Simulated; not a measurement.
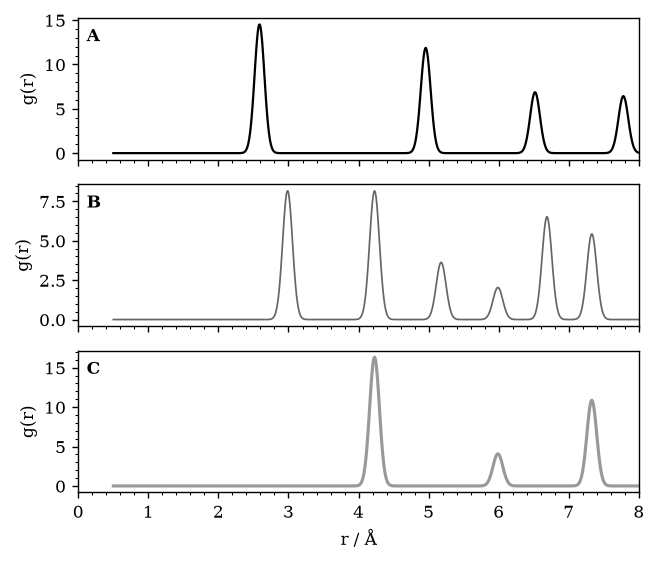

Element-resolved g(r), computed from the atomic positions of Li2Se, each distance broadened by a Gaussian of σ = 0.07 Å. Structure used: the input geometry of an electronic-structure calculation (not necessarily at equilibrium); the starting structure was generated, so it need not be a known form of this composition.

```
Se Li
1.0
     5.98704    0.00000    0.00000
     0.00000    5.98704    0.00000
     0.00000    0.00000    5.98704
Se Li
4 8
Direct
  0.00000 0.00000 0.00000
  0.00000 0.50000 0.50000
  0.50000 0.00000 0.50000
  0.50000 0.50000 0.00000
  0.25000 0.75000 0.75000
  0.25000 0.25000 0.75000
  0.25000 0.25000 0.25000
  0.25000 0.75000 0.25000
  0.75000 0.75000 0.25000
  0.75000 0.25000 0.25000
  0.75000 0.25000 0.75000
  0.75000 0.75000 0.75000
```

> Which pair of elements belongs to which panel?

panel A is Se–Li (first distance 2.59 Å); panel B is Li–Li (first distance 2.99 Å); panel C is Se–Se (first distance 4.23 Å).

> Give the first two coordination shells of each pair (distances closer than 0.12 Å counted as one shell; neighbours averaged over all atoms of the first element).

```
 pair  first shell (Å)  neighbours in it  second shell (Å)  neighbours in the second
Se–Li             2.59       8 Li per Se              4.96                        24
Li–Li             2.99       6 Li per Li              4.23                        12
Se–Se             4.23      12 Se per Se              5.99                         6
```

Cost: the PBE single point behind this (3 atoms in its input) took 1.2 s on 2 threads of Arm Neoverse V1. Command: `dft run input.yaml --threads 2 --pin off --max-ram 2211MiB --backend cpu --events-out ev --progress --plain --runs-dir out`. The host was shared, so the time is rough. The program was a development build.
